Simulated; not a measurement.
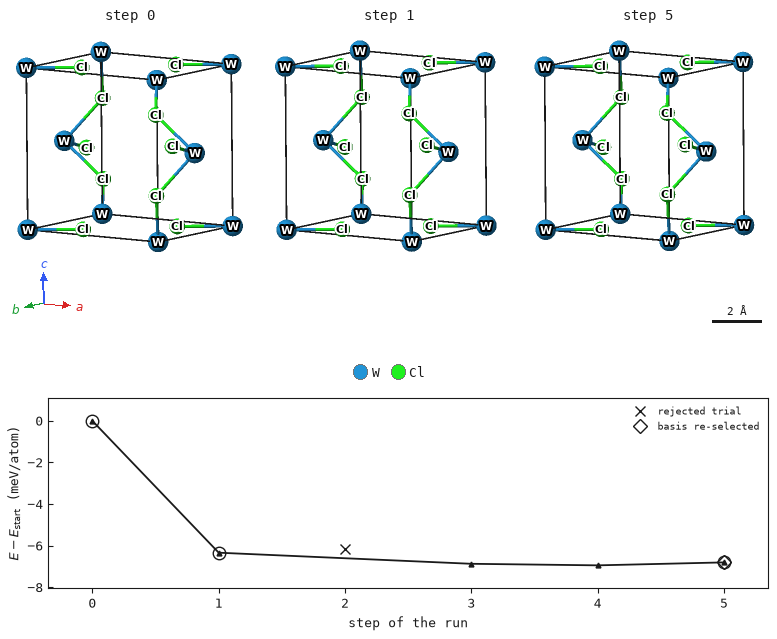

Frames of a relaxation of solid WCl4 (built on the MgP4-14 type type), marked on the history of the run. The picture is a ball-and-stick view of the cell of the calculation, seen from a free direction.

The calculation used an electronic-structure code, DFT, r2SCAN+rVV10, plane waves, PAW. (plane-wave cutoff 500 eV; k-point mesh 4 × 4 × 4; occupations fermi dirac; smearing width 0.03 eV; no spin polarisation; cell and atoms relaxed; force threshold 0.01 eV/Å; at most 120 steps)

Describe the path.

The largest moves relative to the cell, 0.083 Å, are those of Cl atoms. W stays in place. The drawn cell changes as follows: a 6.413 → 6.086 Å (−5.1 %), b unchanged at 5.539 Å, c 6.702 → 6.753 Å (+0.8 %), β 90.6° → 90.3°; the volume changes by −4.4 %. Near-neighbour distances that change, for instance: Cl–W 2.386 → 2.404 Å. The space group stays P2_1/c (No. 14). The energy falls by 6.8 meV per atom in 3 accepted moves (5 points after the start). Largest force component: 0.16 eV/Å at the start, 0.0037 eV/Å at the end. The pressure goes from 0.75 to 0.01 GPa. The line search rejected the trial step at point 2 of the run, counted from 0. The SCF was repeated once at an unchanged geometry on a basis and grid sized afresh for the cell, which shifted the energy by 0.1 meV per atom at most. Energy changes below include the shifts from bases selected anew. From step 0 to 1: Cl atoms move most (0.07 Å), volume −3.2 %, energy −6.3 meV per atom. From step 1 to 5: Cl atoms move most (0.02 Å), volume −1.3 %, energy −0.5 meV per atom.

```csv
step,"E − E(0), meV/atom","largest force component, eV/Å","pressure, GPa","volume, Å³/atom",note
0,0.00,0.1553,0.75,23.805,
1,-6.33,0.0934,-0.32,23.054,
2,-6.15,0.1123,0.03,22.596,rejected
3,-6.87,0.0109,-0.01,22.848,
4,-6.94,0.0036,0.01,22.763,
5,-6.80,0.0037,0.01,22.763,"same geometry, new basis"
```

Cost: the r2SCAN+rVV10 relaxation behind this (10 atoms in its input) needed 2.2 min on 4 threads of Arm Neoverse V1, with a peak memory of 1.5 GiB. Launch command: `dft run input.yaml --threads 4 --pin off --max-ram 4608MiB --backend cpu --events-out ev --progress --plain --runs-dir out`. The host was shared, so the time is rough. The program was a development build.
